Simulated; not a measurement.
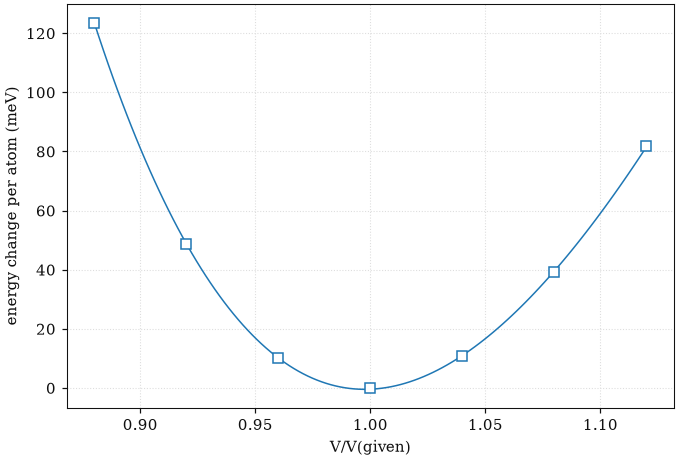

The plot gives the computed energy change per atom against V/V(given) for Co, space group Im-3m (No. 229).

Cell as given: a = 2.435 Å, b = 2.435 Å, c = 2.435 Å, α = 109.47°, β = 109.47°, γ = 109.47°; 1 atom.

Method: plane-wave DFT, scalar-relativistic PAW made under PBE with cores redone for the functional, no dispersion; the given relaxed cell is scaled uniformly, energy at zero smearing counts from the unscaled cell, pressure at the given Fermi-Dirac smearing is positive in compression. Level: PBE, spin-polarised. The state reached is ferromagnetic.

- wave cutoff: 420 eV
- smearing width: 0.05 eV
- k mesh: 18×18×18

V(given) is 11.11 Å³/atom.

> How stiff is the solid, and where is its volume at rest?

A third-order Birch–Murnaghan fit gives V0 = 11.09 Å³/atom, B0 = 200 GPa and B′ = 5.1.

Keep in mind: search for a lower magnetic state is off.

Time and hardware: 7 timed runs behind this (PBE equation of state) needed 8 to 13 s of wall time each (median 9.9 s), on one thread of Intel Xeon Platinum 8259CL (Skylake/Cascade Lake). The hosts were shared, so the times are rough. The program was a development build.
